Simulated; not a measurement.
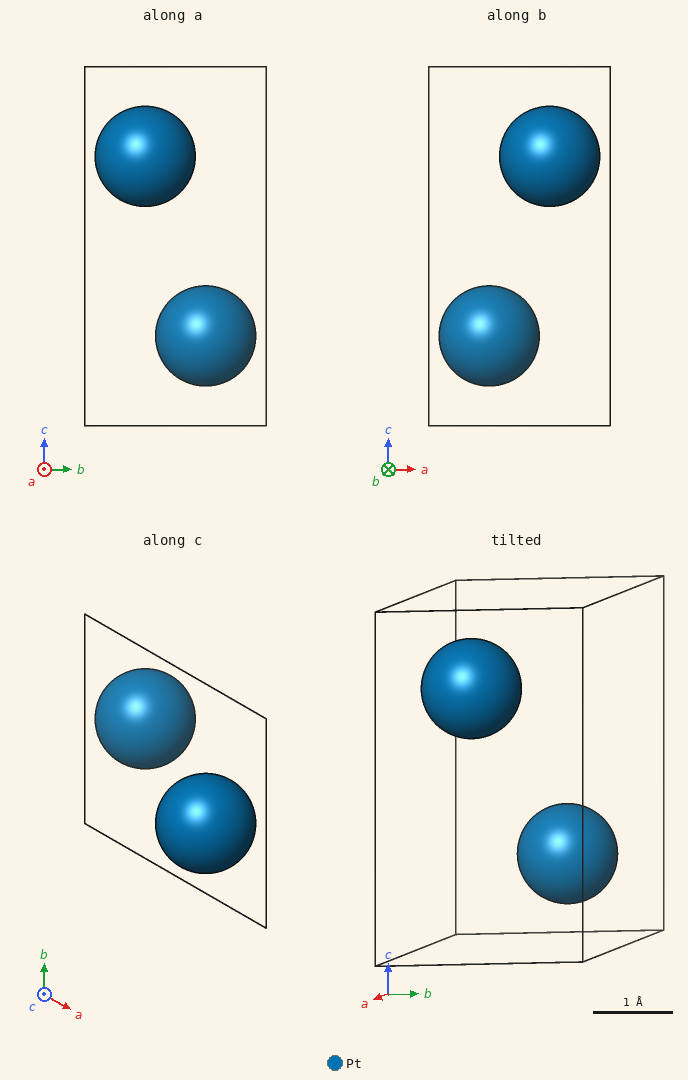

We look at a spheres-only model of the crystal along the a axis, along the b axis, along the c axis and slightly off an axis. The edges of the conventional unit cell are marked.

Lattice parameters: a = 2.6575 Å, b = 2.6575 Å, c = 4.5578 Å, α = 90.000°, β = 90.000°, γ = 120.000°.

Convert the drawing into a CIF with its space group and independent sites.

```cif
data_structure
_symmetry_space_group_name_H-M 'P 63/m m c'
_symmetry_Int_Tables_number 194
_cell_length_a 2.6575
_cell_length_b 2.6575
_cell_length_c 4.5578
_cell_angle_alpha 90.000
_cell_angle_beta 90.000
_cell_angle_gamma 120.000
_cell_volume 27.88
loop_
_atom_site_label
_atom_site_type_symbol
_atom_site_symmetry_multiplicity
_atom_site_Wyckoff_symbol
_atom_site_fract_x
_atom_site_fract_y
_atom_site_fract_z
_atom_site_occupancy
Pt1 Pt 2 c 0.6667 0.3333 0.7500 1
```

The structure was taken from a structure type filled with this element by a generator (whether the element takes this form wasn't checked). Earlier steps of the study may have refined or changed the cell and positions. A calculation with the program used it as input.

At this level of theory the cell isn't at rest (compressed, at 29 GPa), so its distances can differ from those at equilibrium, the more so the softer the solid.

Run time: the PBEsol equation of state behind this (2 atoms in its input) took 4.7 s (wall time) on 2 threads of Arm Neoverse V2. Command: `dft run input.yaml --threads 2 --pin off --max-ram 5120MiB --backend cpu --events-out ev --progress --plain --runs-dir out`. The host was shared with other jobs. The program was a development build.
